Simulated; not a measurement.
AlCo: geometry relaxation (part 2 of 2)

The same run, continued: AlCo (P6₃/mmc, 4 atoms in the cell); DFT, PBE, PAW with the program's default frozen-core files, scalar-relativistic, no spin polarisation; cutoff 420 eV, 10×10×6 k-mesh, Fermi–Dirac smearing of 0.1 eV. The structure was built on a prototype by a generator; it need not be a known phase. It belongs to a series of runs on one base structure; here: NiAs relaxed under pressure, PAW files.

Geometry of the input (Å; fractional positions):
```
3.4479  0.0000  0.0000
-1.7239  2.9859  0.0000
0.0000  0.0000  5.3442
Co 0.0000  0.0000  0.0000
Co 0.0000  0.0000  0.5000
Al 0.3333  0.6667  0.2500
Al 0.6667  0.3333  0.7500
```

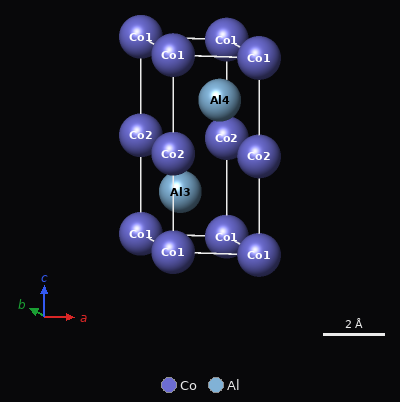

Figure 1. The geometry at step 11 of the log (spheres-only view of the cell of the calculation, seen slightly off an axis; atoms are numbered from 1 in the order of the input).

### Output, continued
```
  k-point 0: bands = ["-81.1802", "-81.1802", "-44.4688", "-44.4688", "-44.4688", "-44.4688", "-44.4065", "-44.4049", "2.6654", "4.4897", "6.4147", "10.1724", "11.7327", "12.0529", "12.0529", "12.0651", "12.0651", "12.2653", "12.7437", "12.7437", "12.8521", "12.8521", "17.2706", "23.7588"]
  k-point 1: bands = ["-81.1803", "-81.1802", "-44.4688", "-44.4688", "-44.4687", "-44.4687", "-44.4064", "-44.4050", "2.7372", "4.2283", "6.7826", "9.9630", "11.7350", "12.0537", "12.0537", "12.0642", "12.0642", "12.1242", "12.7508", "12.7508", "12.8446", "12.8446", "17.7192", "23.1395"]
  k-point 2: bands = ["-81.1802", "-81.1802", "-44.4687", "-44.4687", "-44.4687", "-44.4687", "-44.4061", "-44.4053", "2.9499", "3.7447", "7.5737", "9.3529", "11.7480", "11.9101", "12.0559", "12.0559", "12.0620", "12.0620", "12.7703", "12.7703", "12.8245", "12.8245", "18.8313", "21.7904"]
  k-point 55: bands = ["-81.1683", "-81.1683", "-44.5424", "-44.5424", "-44.5248", "-44.5248", "-44.3920", "-44.3920", "9.3197", "9.3197", "10.4867", "10.4867", "10.6653", "10.6653", "11.1229", "11.1229", "11.5407", "11.5407", "14.0150", "14.0150", "14.6147", "14.6147", "15.7068", "15.7068"]
--- Relaxed structure (18 steps of the walk, 18 accepted, 3 SCFs on fresh bases) ---
  F+E_penalty+E_count = -11328.61543931 eV   max|allowed force component| = 1.850e-17 eV/Å   (the final SCF, on the basis selected at the relaxed cell)
  cell:  # Å, volume = 48.9081 Å³
    - [2.72894676858847, -8.129353314849784e-34, 0.0]
    - [-1.364473384294235, 2.3633372271730684, 0.0]
    - [0.0, 0.0, 7.583334131125448]
  atoms:
    - { symbol: Co, position: [-4.550760330649895e-34, -1.0594645130314664e-34, 1.8769732554778707e-37] }
    - { symbol: Co, position: [-4.526420981446652e-34, -1.0544254428149086e-34, 0.49999999999999994] }
    - { symbol: Al, position: [0.3333333333333333, 0.6666666666666666, 0.24999999999999997] }
    - { symbol: Al, position: [0.6666666666666666, 0.3333333333333333, 0.75] }
```

### File rho_z.tsv
```
# z_ang	rho[e/angstrom^3]
# format = dft-planar-average/11
# lattice	2.728946769	-0.000000000	0.000000000
# lattice	-1.364473384	2.363337227	0.000000000
# lattice	0.000000000	0.000000000	7.583334131
# sites	4
# site	27	-0.000000000	-0.000000000	0.000000000
# site	27	-0.000000000	-0.000000000	3.791667066
# site	13	0.000000000	1.575558151	1.895833533
# site	13	1.364473384	0.787779076	5.687500598
0.000000	3.503781e0
0.140432	3.028398e0
0.280864	2.028599e0
0.421296	1.172328e0
0.561728	6.765108e-1
0.702161	4.375642e-1
0.842593	3.311872e-1
0.983025	2.854288e-1
1.123457	2.609030e-1
1.263889	2.418515e-1
1.404321	2.241585e-1
1.544753	2.092218e-1
1.685185	1.990471e-1
1.825617	1.940238e-1
1.966050	1.940238e-1
2.106482	1.990471e-1
2.246914	2.092218e-1
2.387346	2.241585e-1
2.527778	2.418515e-1
2.668210	2.609030e-1
2.808642	2.854288e-1
2.949074	3.311872e-1
3.089506	4.375642e-1
3.229939	6.765108e-1
3.370371	1.172328e0
3.510803	2.028599e0
3.651235	3.028398e0
3.791667	3.503781e0
3.932099	3.028398e0
4.072531	2.028599e0
4.212963	1.172328e0
4.353396	6.765108e-1
4.493828	4.375642e-1
4.634260	3.311872e-1
4.774692	2.854288e-1
4.915124	2.609030e-1
5.055556	2.418515e-1
5.195988	2.241585e-1
5.336420	2.092218e-1
5.476852	1.990471e-1
5.617285	1.940238e-1
5.757717	1.940238e-1
5.898149	1.990471e-1
6.038581	2.092218e-1
6.179013	2.241585e-1
6.319445	2.418515e-1
6.459877	2.609030e-1
6.600309	2.854288e-1
6.740741	3.311872e-1
6.881174	4.375642e-1
7.021606	6.765108e-1
7.162038	1.172328e0
7.302470	2.028599e0
7.442902	3.028398e0
```

### File v_z.tsv
```
# z_ang	v_es[eV]	v_tot[eV]
# format = dft-planar-average/11
# xc	pbe
# density_cutoff_ev	1680
# datasets	Co=:simpson_from_first_knot:soft	Al=:simpson_from_first_knot:soft
# lattice	2.728946769	-0.000000000	0.000000000
# lattice	-1.364473384	2.363337227	0.000000000
# lattice	0.000000000	0.000000000	7.583334131
# sites	4
# site	27	-0.000000000	-0.000000000	0.000000000
# site	27	-0.000000000	-0.000000000	3.791667066
# site	13	0.000000000	1.575558151	1.895833533
# site	13	1.364473384	0.787779076	5.687500598
0.000000	-2.982805e0	-1.784151e1
0.140432	-2.255103e0	-1.688086e1
0.280864	-2.308779e-1	-1.420760e1
0.421296	2.708577e0	-1.039699e1
0.561728	6.039604e0	-6.163137e0
0.702161	9.018472e0	-2.421139e0
0.842593	1.081644e1	-7.341385e-2
0.983025	1.093254e1	3.199752e-1
1.123457	9.716212e0	-7.510778e-1
1.263889	8.090518e0	-2.275128e0
1.404321	6.772082e0	-3.827133e0
1.544753	6.001740e0	-5.018210e0
1.685185	5.636948e0	-5.710417e0
1.825617	5.489596e0	-6.025468e0
1.966050	5.489596e0	-6.025468e0
2.106482	5.636948e0	-5.710417e0
2.246914	6.001740e0	-5.018210e0
2.387346	6.772082e0	-3.827133e0
2.527778	8.090518e0	-2.275128e0
2.668210	9.716212e0	-7.510778e-1
2.808642	1.093254e1	3.199752e-1
2.949074	1.081644e1	-7.341385e-2
3.089506	9.018472e0	-2.421139e0
3.229939	6.039604e0	-6.163137e0
3.370371	2.708577e0	-1.039699e1
3.510803	-2.308779e-1	-1.420760e1
3.651235	-2.255103e0	-1.688086e1
3.791667	-2.982805e0	-1.784151e1
3.932099	-2.255103e0	-1.688086e1
4.072531	-2.308779e-1	-1.420760e1
4.212963	2.708577e0	-1.039699e1
4.353396	6.039604e0	-6.163137e0
4.493828	9.018472e0	-2.421139e0
4.634260	1.081644e1	-7.341385e-2
4.774692	1.093254e1	3.199752e-1
4.915124	9.716212e0	-7.510778e-1
5.055556	8.090518e0	-2.275128e0
5.195988	6.772082e0	-3.827133e0
5.336420	6.001740e0	-5.018210e0
5.476852	5.636948e0	-5.710417e0
5.617285	5.489596e0	-6.025468e0
5.757717	5.489596e0	-6.025468e0
5.898149	5.636948e0	-5.710417e0
6.038581	6.001740e0	-5.018210e0
6.179013	6.772082e0	-3.827133e0
6.319445	8.090518e0	-2.275128e0
6.459877	9.716212e0	-7.510778e-1
6.600309	1.093254e1	3.199752e-1
6.740741	1.081644e1	-7.341385e-2
6.881174	9.018472e0	-2.421139e0
7.021606	6.039604e0	-6.163137e0
7.162038	2.708577e0	-1.039699e1
7.302470	-2.308779e-1	-1.420760e1
7.442902	-2.255103e0	-1.688086e1
```

### Trajectory as extended XYZ (Å, eV, eV/Å), 21 frames, from step=1 to step=21
```
4
Lattice="3.4479 0.0000 0.0000 -1.7239 2.9859 0.0000 0.0000 0.0000 5.3442" Properties=species:S:1:pos:R:3:forces:R:3 step=1 energy=-11327.39146 pressure_GPa=0.57
Co    0.0000    0.0000    0.0000    0.0000   0.0000   0.0000
Co    0.0000    0.0000    2.6721    0.0000   0.0000   0.0000
Al    0.0000    1.9906    1.3360    0.0000   0.0000   0.0000
Al    1.7239    0.9953    4.0081    0.0000   0.0000   0.0000
4
Lattice="3.4233 0.0000 0.0000 -1.7117 2.9647 0.0000 0.0000 0.0000 5.4275" Properties=species:S:1:pos:R:3:forces:R:3 step=2 energy=-11327.41296 pressure_GPa=-0.18
Co    0.0000    0.0000    0.0000    0.0000   0.0000   0.0000
Co    0.0000    0.0000    2.7137    0.0000   0.0000   0.0000
Al    0.0000    1.9764    1.3569    0.0000   0.0000   0.0000
Al    1.7117    0.9882    4.0706    0.0000   0.0000   0.0000
4
Lattice="3.3894 0.0000 0.0000 -1.6947 2.9353 0.0000 0.0000 0.0000 5.5221" Properties=species:S:1:pos:R:3:forces:R:3 step=3 energy=-11327.44115 pressure_GPa=-0.59
Co    0.0000    0.0000    0.0000    0.0000   0.0000   0.0000
Co    0.0000    0.0000    2.7611    0.0000   0.0000   0.0000
Al    0.0000    1.9569    1.3805    0.0000   0.0000   0.0000
Al    1.6947    0.9784    4.1416    0.0000   0.0000   0.0000
4
Lattice="3.3495 0.0000 0.0000 -1.6747 2.9007 0.0000 0.0000 0.0000 5.6259" Properties=species:S:1:pos:R:3:forces:R:3 step=4 energy=-11327.47279 pressure_GPa=-0.77
Co    0.0000    0.0000    0.0000    0.0000   0.0000   0.0000
Co    0.0000    0.0000    2.8130    0.0000   0.0000   0.0000
Al    0.0000    1.9338    1.4065    0.0000   0.0000   0.0000
Al    1.6747    0.9669    4.2194    0.0000   0.0000   0.0000
4
Lattice="3.2285 0.0000 0.0000 -1.6142 2.7959 0.0000 0.0000 0.0000 5.8833" Properties=species:S:1:pos:R:3:forces:R:3 step=5 energy=-11327.53283 pressure_GPa=0.81
Co    0.0000    0.0000    0.0000    0.0000   0.0000   0.0000
Co    0.0000    0.0000    2.9417    0.0000   0.0000   0.0000
Al    0.0000    1.8640    1.4708    0.0000   0.0000   0.0000
Al    1.6142    0.9320    4.4125    0.0000   0.0000   0.0000
4
Lattice="3.1415 0.0000 0.0000 -1.5708 2.7206 0.0000 0.0000 0.0000 6.1427" Properties=species:S:1:pos:R:3:forces:R:3 step=6 energy=-11327.60277 pressure_GPa=-0.06
Co    0.0000    0.0000    0.0000    0.0000   0.0000   0.0000
Co    0.0000    0.0000    3.0714    0.0000   0.0000   0.0000
Al    0.0000    1.8137    1.5357    0.0000   0.0000   0.0000
Al    1.5708    0.9069    4.6070    0.0000   0.0000   0.0000
4
Lattice="3.0357 0.0000 0.0000 -1.5178 2.6290 0.0000 0.0000 0.0000 6.4038" Properties=species:S:1:pos:R:3:forces:R:3 step=7 energy=-11327.75341 pressure_GPa=-0.26
Co    0.0000    0.0000    0.0000    0.0000   0.0000   0.0000
Co    0.0000    0.0000    3.2019    0.0000   0.0000   0.0000
Al    0.0000    1.7527    1.6010    0.0000   0.0000   0.0000
Al    1.5178    0.8763    4.8029    0.0000   0.0000   0.0000
4
Lattice="2.9273 0.0000 0.0000 -1.4636 2.5351 0.0000 0.0000 0.0000 6.6627" Properties=species:S:1:pos:R:3:forces:R:3 step=8 energy=-11327.86848 pressure_GPa=-1.04
Co    0.0000    0.0000    0.0000    0.0000   0.0000   0.0000
Co    0.0000    0.0000    3.3313    0.0000   0.0000   0.0000
Al    0.0000    1.6901    1.6657    0.0000   0.0000   0.0000
Al    1.4636    0.8450    4.9970    0.0000   0.0000   0.0000
4
Lattice="2.8582 0.0000 0.0000 -1.4291 2.4752 0.0000 0.0000 0.0000 6.7917" Properties=species:S:1:pos:R:3:forces:R:3 step=9 energy=-11327.87248 pressure_GPa=-0.11
Co    0.0000    0.0000    0.0000    0.0000   0.0000   0.0000
Co    0.0000    0.0000    3.3958    0.0000   0.0000   0.0000
Al    0.0000    1.6502    1.6979    0.0000   0.0000   0.0000
Al    1.4291    0.8251    5.0938    0.0000   0.0000   0.0000
4
Lattice="2.8889 0.0000 0.0000 -1.4444 2.5018 0.0000 0.0000 0.0000 6.7203" Properties=species:S:1:pos:R:3:forces:R:3 step=10 energy=-11327.87882 pressure_GPa=0.17
Co    0.0000    0.0000    0.0000    0.0000   0.0000   0.0000
Co    0.0000    0.0000    3.3601    0.0000   0.0000   0.0000
Al    0.0000    1.6679    1.6801    0.0000   0.0000   0.0000
Al    1.4444    0.8339    5.0402    0.0000   0.0000   0.0000
4
Lattice="2.8866 0.0000 0.0000 -1.4433 2.4999 0.0000 0.0000 0.0000 6.7280" Properties=species:S:1:pos:R:3:forces:R:3 step=11 energy=-11327.87892 pressure_GPa=0.03
Co    0.0000    0.0000    0.0000    0.0000   0.0000   0.0000
Co    0.0000    0.0000    3.3640    0.0000   0.0000   0.0000
Al    0.0000    1.6666    1.6820    0.0000   0.0000   0.0000
Al    1.4433    0.8333    5.0460    0.0000   0.0000   0.0000
4
Lattice="2.8866 0.0000 0.0000 -1.4433 2.4999 0.0000 0.0000 0.0000 6.7280" Properties=species:S:1:pos:R:3:forces:R:3 step=12 energy=-11328.17374 pressure_GPa=7.24
Co    0.0000    0.0000    0.0000    0.0000   0.0000   0.0000
Co    0.0000    0.0000    3.3640    0.0000   0.0000   0.0000
Al    0.0000    1.6666    1.6820    0.0000   0.0000   0.0000
Al    1.4433    0.8333    5.0460    0.0000   0.0000   0.0000
4
Lattice="2.8299 0.0000 0.0000 -1.4149 2.4508 0.0000 0.0000 0.0000 6.9952" Properties=species:S:1:pos:R:3:forces:R:3 step=13 energy=-11328.38825 pressure_GPa=5.06
Co    0.0000    0.0000    0.0000    0.0000   0.0000   0.0000
Co    0.0000    0.0000    3.4976    0.0000   0.0000   0.0000
Al    0.0000    1.6338    1.7488    0.0000   0.0000   0.0000
Al    1.4149    0.8169    5.2464    0.0000   0.0000   0.0000
4
Lattice="2.7832 0.0000 0.0000 -1.3916 2.4103 0.0000 0.0000 0.0000 7.2556" Properties=species:S:1:pos:R:3:forces:R:3 step=14 energy=-11328.53573 pressure_GPa=2.41
Co    0.0000    0.0000    0.0000    0.0000   0.0000   0.0000
Co    0.0000    0.0000    3.6278    0.0000   0.0000   0.0000
Al    0.0000    1.6069    1.8139    0.0000   0.0000   0.0000
Al    1.3916    0.8034    5.4417    0.0000   0.0000   0.0000
4
Lattice="2.7166 0.0000 0.0000 -1.3583 2.3527 0.0000 0.0000 0.0000 7.5172" Properties=species:S:1:pos:R:3:forces:R:3 step=15 energy=-11328.58906 pressure_GPa=2.43
Co    0.0000    0.0000    0.0000    0.0000   0.0000   0.0000
Co    0.0000    0.0000    3.7586    0.0000   0.0000   0.0000
Al    0.0000    1.5684    1.8793    0.0000   0.0000   0.0000
Al    1.3583    0.7842    5.6379    0.0000   0.0000   0.0000
4
Lattice="2.7348 0.0000 0.0000 -1.3674 2.3684 0.0000 0.0000 0.0000 7.5356" Properties=species:S:1:pos:R:3:forces:R:3 step=16 energy=-11328.59416 pressure_GPa=-0.19
Co    0.0000    0.0000    0.0000    0.0000   0.0000   0.0000
Co    0.0000    0.0000    3.7678    0.0000   0.0000   0.0000
Al    0.0000    1.5789    1.8839    0.0000   0.0000   0.0000
Al    1.3674    0.7895    5.6517    0.0000   0.0000   0.0000
4
Lattice="2.7350 0.0000 0.0000 -1.3675 2.3685 0.0000 0.0000 0.0000 7.5264" Properties=species:S:1:pos:R:3:forces:R:3 step=17 energy=-11328.59426 pressure_GPa=0.04
Co    0.0000    0.0000    0.0000    0.0000   0.0000   0.0000
Co    0.0000    0.0000    3.7632    0.0000   0.0000   0.0000
Al    0.0000    1.5790    1.8816    0.0000   0.0000   0.0000
Al    1.3675    0.7895    5.6448    0.0000   0.0000   0.0000
4
Lattice="2.7350 0.0000 0.0000 -1.3675 2.3685 0.0000 0.0000 0.0000 7.5264" Properties=species:S:1:pos:R:3:forces:R:3 step=18 energy=-11328.61314 pressure_GPa=0.78
Co    0.0000    0.0000    0.0000    0.0000   0.0000   0.0000
Co    0.0000    0.0000    3.7632    0.0000   0.0000   0.0000
Al    0.0000    1.5790    1.8816    0.0000   0.0000   0.0000
Al    1.3675    0.7895    5.6448    0.0000   0.0000   0.0000
4
Lattice="2.7303 0.0000 0.0000 -1.3651 2.3645 0.0000 0.0000 0.0000 7.5727" Properties=species:S:1:pos:R:3:forces:R:3 step=19 energy=-11328.61527 pressure_GPa=0.15
Co    0.0000    0.0000    0.0000    0.0000   0.0000   0.0000
Co    0.0000    0.0000    3.7863    0.0000   0.0000   0.0000
Al    0.0000    1.5763    1.8932    0.0000   0.0000   0.0000
Al    1.3651    0.7882    5.6795    0.0000   0.0000   0.0000
4
Lattice="2.7289 0.0000 0.0000 -1.3645 2.3633 0.0000 0.0000 0.0000 7.5833" Properties=species:S:1:pos:R:3:forces:R:3 step=20 energy=-11328.61534 pressure_GPa=0.03
Co    0.0000    0.0000    0.0000    0.0000   0.0000   0.0000
Co    0.0000    0.0000    3.7917    0.0000   0.0000   0.0000
Al    0.0000    1.5756    1.8958    0.0000   0.0000   0.0000
Al    1.3645    0.7878    5.6875    0.0000   0.0000   0.0000
4
Lattice="2.7289 0.0000 0.0000 -1.3645 2.3633 0.0000 0.0000 0.0000 7.5833" Properties=species:S:1:pos:R:3:forces:R:3 step=21 energy=-11328.61544 pressure_GPa=0.03
Co    0.0000    0.0000    0.0000    0.0000   0.0000   0.0000
Co    0.0000    0.0000    3.7917    0.0000   0.0000   0.0000
Al    0.0000    1.5756    1.8958    0.0000   0.0000   0.0000
Al    1.3645    0.7878    5.6875    0.0000   0.0000   0.0000
```

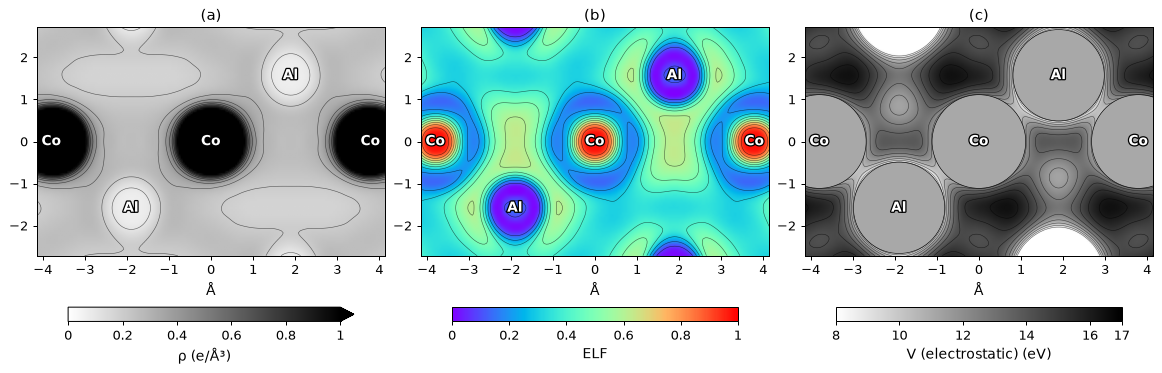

Figure 2. (a) valence charge density (pseudo); (b) ELF; (c) electrostatic potential (local pseudopotential plus Hartree) felt by an electron on the (110) plane of the conventional cell. Grey discs, where drawn, cover atomic cores. Atoms in the plane: Co and Al. Al–Co (2.47 Å): ρ at the midpoint is about 0.33 e/Å³; the ELF is about 0.40 at the midpoint, which marks metallic bonding. Away from the nuclei the density in this plane falls to 0.17 e/Å³ at its lowest. The strong features right at Co lie inside the PAW spheres (semicore, d or f shells) and say nothing about bonding. Outside the cores the potential energy rises away from the atoms and is highest about 1.7 Å from the nearest atoms; outside the discs it spans about 8 eV, and its zero is arbitrary. The plotted fields are those of the smooth pseudo-waves, so they aren't physical inside the PAW spheres.

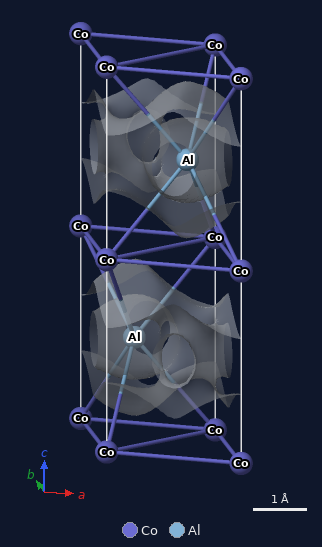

Figure 3. Isosurface of the electron localisation function at 0.45 (grey), seen slightly off an axis. Core shells and regions of very low density are left out. Sticks mark near contacts. The outline is the cell set on symmetry axes. Profiles from the grid: Al–Co (2.47 Å): the ELF is about 0.40 at the midpoint, which marks nearly free electrons, as in a simple metal. Co–Co (2.73 Å): the ELF is about 0.35 at the midpoint, as expected for metallic bonding.

### Summary

```csv
quantity,value
outcome,converged
space group (tolerance 0.01 Å),P6₃/mmc (194)
electrons treated,40
free energy,−11328.6154 eV
Fermi energy,13.376 eV
pressure,0.03 GPa
final volume,48.91 Å³
largest force (length of the vector) at the end,under 0.001 eV/Å
final cell,"a = 2.729 Å, b = 2.729 Å, c = 7.583 Å, α = 90.00°, β = 90.00°, γ = 120.00°"
wall time,98 s
peak memory,0.37 GiB
```

The run has no spin polarisation, so a magnetic state may lie lower.

Hardware used: one thread of Arm Neoverse V1. The host was shared with other jobs. The program was a development build.
